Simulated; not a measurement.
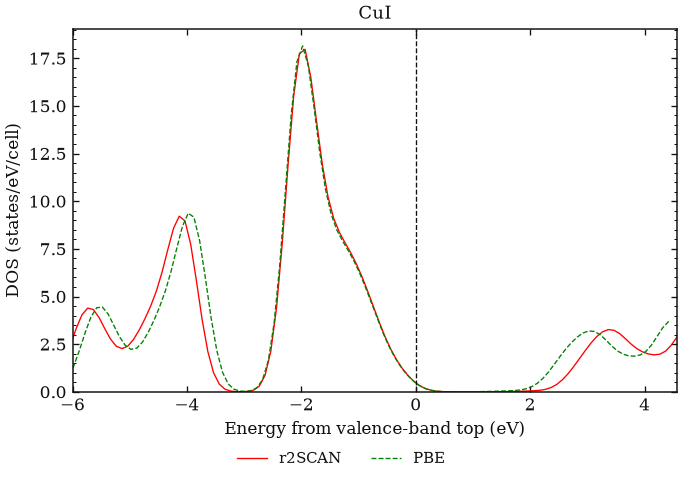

Total densities of states of wurtzite CuI, space group P6_3mc (No. 186), 4 atoms in the cell, relaxed with r2SCAN, then under −2 % epitaxial xy strain (a = 4.162 Å, c = 7.100 Å (hexagonal axes)), by two methods on the same cell. The DOS curves are built from the levels of the k mesh with Gaussians 0.55 eV wide, which also blur the band edges; ripples of that width can come from the mesh. Each is counted from its own valence-band top.

Question: What changes from one method to the other?

Answer: r2SCAN gives a gap of 1.73 eV and PBE gives a gap of 1.23 eV.

Settings. r2SCAN: built-in PAW set, no spin polarisation, no spin-orbit coupling, 12×12×4 k mesh, 500 eV cutoff, fixed occupations. PBE: built-in PAW set, no spin polarisation, no spin-orbit coupling, 12×12×4 k mesh, 420 eV cutoff, Fermi-Dirac smearing of 0.02 eV.

Gaps are the smallest over all k points computed. Spin-orbit coupling is left out, which matters for I. LDA, GGA and most meta-GGA functionals understate gaps. The usual form of CuI is zincblende. r2SCAN: the PAW data sets were made with another functional.

Wall-clock times with 4 atoms in the input: PBE single point, 27 s; r2SCAN single point, 52 s. They ran on 2 threads (processor not recorded). Launch command: `dft run input.yaml --threads 2 --pin off --max-ram 2211MiB --backend cpu --events-out ev --progress --plain --runs-dir out`. This isn't a like-for-like benchmark. The program was a development build.
